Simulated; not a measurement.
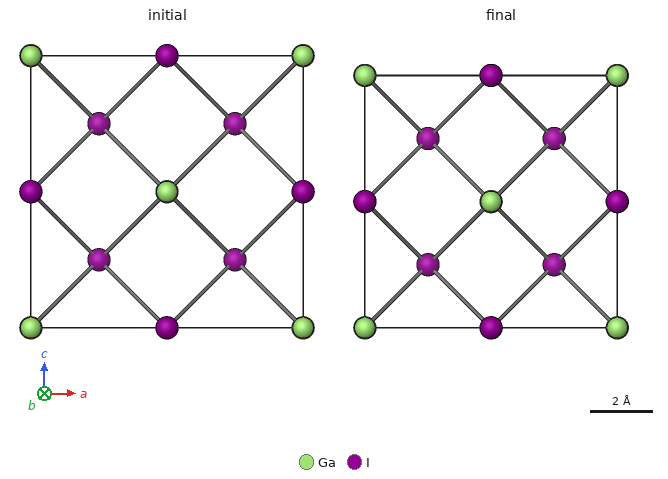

The structure of a crystal of GaI₃ (built on the BiF3 (D0_3)_225 type) before (left) and after (right) a relaxation, at one scale.

The picture is a ball-and-stick view of the conventional cell (4 times the calculation's cell), seen along the b axis. Lengths and directions refer to the drawn axes.

Case: BiF3 (D0_3) type (Fm-3m, No. 225).

These are results of DFT PBE, scalar-relativistic, plane waves, PAW, not measurements. (plane-wave cutoff 420 eV; k-point mesh 10 × 10 × 10; occupations gaussian; smearing width 0.1 eV; no spin polarisation; cell and atoms relaxed; force threshold 0.01 eV/Å; at most 80 steps)

Question: Summarise the run.

Answer: The atoms keep their places relative to the cell (all moves are under 0.005 Å). The volume changes by −20.3 %, with a = b = c 8.893 → 8.246 Å (−7.3 %). Among the contacts that change: I–I 3.851 → 3.571 Å, Ga–I 3.851 → 3.571 Å. The space group stays Fm-3m (No. 225). The energy falls by 0.299 eV per cell of the calculation in 4 accepted moves (5 points after the start). All forces vanish by symmetry, so only the cell relaxes. Pressure: −2.10 GPa at the start and −0.01 GPa at the end. The SCF was repeated once at an unchanged geometry on a basis and grid sized afresh for the cell, which shifted the energy by 3.4 meV per cell of the calculation at most. Cost: 110 s on 1 thread of Arm Neoverse V2, with other jobs on the host, peak memory 0.56 GiB.
